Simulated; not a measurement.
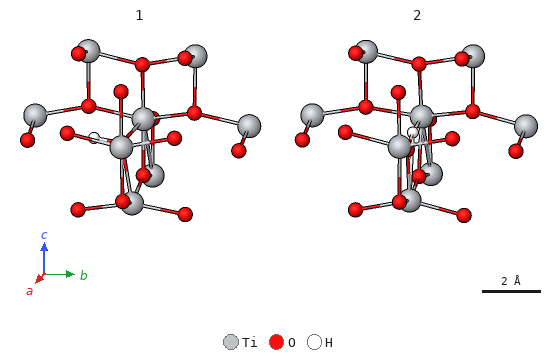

Two geometries of a defect cell of composition Ti₃₆O₇₂H (cell charge +1), drawn at one scale. One is the start of a relaxation, the other its converged end. A ball-and-stick model of the atoms within 4.2 Å of the atom that moves most (axes of the cell of the calculation (origin shifted)), seen slightly off an axis.

Theory: DFT, PBEsol, PAW, plane waves. (plane-wave cutoff 420 eV; k-point mesh 1 × 1 × 1; mesh shifted by (0.25, 0.25, 0.25); no spin polarisation; atoms relaxed in a fixed cell; force threshold 0.03 eV/Å; at most 80 steps)

Question: Which one is relaxed?

Answer: Structure 1 is the relaxed one. The largest move is that of the H atom, 1.57 Å along [2 −3 0]. Largest moves by element: H 1.57 Å, O 0.52 Å, Ti 0.25 Å. The cell doesn't change. Some distances before and after: H–Ti 1.324 → 2.431 Å, O–Ti 2.672 → 2.070 Å, O–Ti 1.593 → 2.071 Å, H–O 1.351 → 0.990 Å. New near contacts form, among them: O–Ti (2.67 → 2.07 Å). Near contacts open, among them: H–Ti (1.32 → 2.43 Å). Among the angles between lasting bonds that change: Ti–O–Ti 118.0° → 98.0°, O–Ti–O 158.9° → 173.5°, Ti–Ti–O 158.6° → 146.6°. After 15 geometry steps the energy has fallen by 9.257 eV per cell of the calculation. Largest force component: 14 eV/Å at the start, 0.016 eV/Å at the end.

Limits of the set-up: the cell is charged, on a uniform background, and energies carry no finite-size correction.

Cost: the PBEsol relaxation behind this (109 atoms in its input) needed 15 s of wall time on one NVIDIA GB200 GPU, with 8 threads of Arm Neoverse V2. The command was `dft run in.yaml --threads 8 --pin off --max-ram 118750MiB --runs-dir r --events-out ev --progress --plain --backend cuda --devices 0, --max-vram 170GiB`. The host was shared, and the program was a development build.
